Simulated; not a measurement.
Consider W.

The calculation's input:

```
crystal:
  lattice:
    - [2.6219968936, 0.0, 0.0]
    - [0.0, 2.6219968936, 0.0]
    - [0.0, 0.0, 2.6219968936]
  atoms:
    - { symbol: W, position: [0.0, 0.0, 0.0] }
hamiltonian:
  xc: r2scan
  pseudopotentials:
    kind: paw
    paw:
      W: "pseudopotentials/W.paw"
basis:
  ecutwfc: 500
  fft_grid_basis: typed
kpoints:
  mp_grid: { grid: [13, 13, 13], shift: [0, 0, 0] }
magnetization:
  spin_polarized: false
scf:
  occupations: { method: fermi_dirac, width: 0.1 }
  lower_state_search: "off"
output:
  stress: true
  write_density: true
  write_potential: true
  elf: true
  volumetric_format: npy
```

Run with:

```sh
dft run input.yaml --threads 1 --pin off --max-ram 3584MiB --backend cpu --events-out ev --progress --plain --runs-dir out
```

Below, planes, directions and counts refer to the conventional cell (a = 2.62 Å, b = 2.62 Å, c = 2.62 Å, α = 90.00°, β = 90.00°, γ = 90.00°).

Space group Pm-3m; set up as W, simple cubic; a generated structure, not necessarily the stable one; a base cell at its own volume.

Theory: DFT, r2SCAN, plane waves (500 eV) with PAW, scalar-relativistic.

**Predict the valence pseudo-density and electron localisation function between the atoms.**

W–W (2.62 Å): the density is about 0.53 e/Å³ at the midpoint; the ELF is about 0.40 at the midpoint.

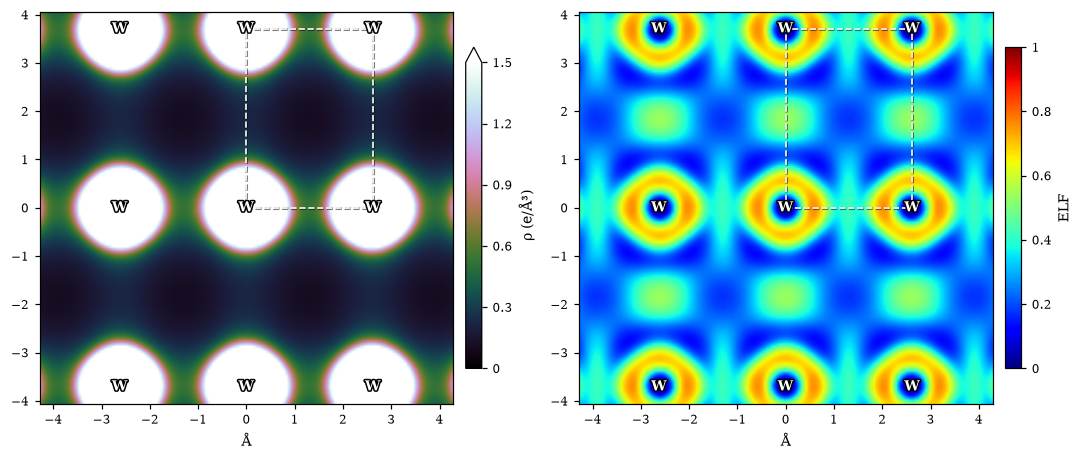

Computed valence pseudo-density and electron localisation function on the (101) plane of the conventional cell, in this order. 

Cost: a run of the r2SCAN equation of state behind this took 3.8 s (wall time) on one thread of Intel Xeon Platinum 8259CL (Skylake/Cascade Lake). The host was shared, so the time is rough. The program was a development build.
